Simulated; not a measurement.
System: Ca, space group P6_3/mmc (No. 194).

The given structure:
```yaml
crystal:
  lattice:
    - [3.77371, 0.00000, 0.00000]
    - [-1.88686, 3.26813, 0.00000]
    - [0.00000, 0.00000, 6.21717]
  atoms:
    - { symbol: Ca, position: [0.33333, 0.66667, 0.25000] }
    - { symbol: Ca, position: [0.66667, 0.33333, 0.75000] }
```

One of the inputs:
```
crystal:
  lattice:
    - [3.7227087095, 0.0, 0.0]
    - [-1.8613543548, 3.2239603134, 0.0]
    - [0.0, 0.0, 6.1331410515]
  atoms:
    - { symbol: Ca, position: [0.3333333333, 0.6666666667, 0.25] }
    - { symbol: Ca, position: [0.6666666667, 0.3333333333, 0.75] }
hamiltonian:
  xc: lda
  pseudopotentials:
    kind: paw
    paw:
      Ca: "pseudopotentials/Ca.paw"
basis:
  ecutwfc: 420
  fft_grid_basis: typed
kpoints:
  mp_grid: { grid: [11, 11, 6], shift: [0, 0, 0] }
magnetization:
  spin_polarized: false
scf:
  occupations: { method: fermi_dirac, width: 0.1 }
  lower_state_search: "off"
output:
  stress: true
```

How it was computed, with an electronic-structure code: plane-wave DFT, scalar-relativistic PAW made under PBE with cores redone for the functional, no dispersion; the given relaxed cell is scaled uniformly, energy at zero smearing counts from the unscaled cell, pressure at the given Fermi-Dirac smearing is positive in compression. Level: LDA, no spin polarisation.

| setting | value |
| --- | --- |
| wave cutoff | 420 eV |
| smearing width | 0.1 eV |
| k mesh | 11×11×6 |

V(given) is 38.34 Å³/atom.

What does the calculation give for the energy change per atom against V/V(given)? The V/V(given) takes the values 0.88, 0.92, 0.96, 1.00, 1.04, 1.08, 1.12.

A third-order Birch–Murnaghan fit gives V0 = 38.28 Å³/atom, B0 = 19.4 GPa and B′ = 3.0. The energy change per atom is 38.51 meV at V/V(given) 0.88 and 29.31 meV at 1.12; the lowest computed point is at V/V(given) 1.00 (0.00 meV), in a single well.

```
V/V(given)  energy change per atom (meV)
      0.88                         38.51
      0.92                         15.96
      0.96                          3.62
      1.00                          0.00
      1.04                          3.80
      1.08                         13.90
      1.12                         29.31
```

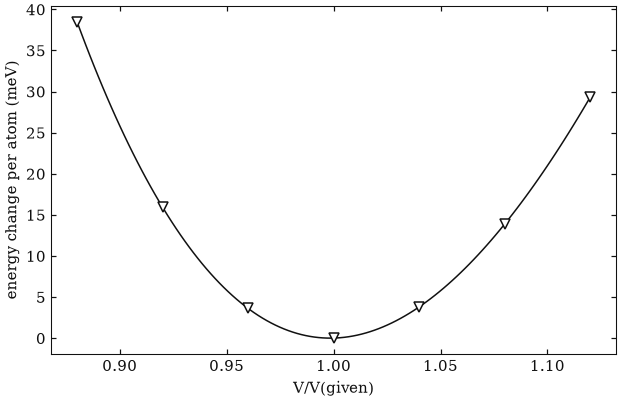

Time and hardware: 7 timed runs behind this (inputs of 2 atoms) needed 1.3 to 2.5 s of wall time each (median 2.3 s), on 2 threads of Arm Neoverse V1. The hosts were shared, and the program was a development build.
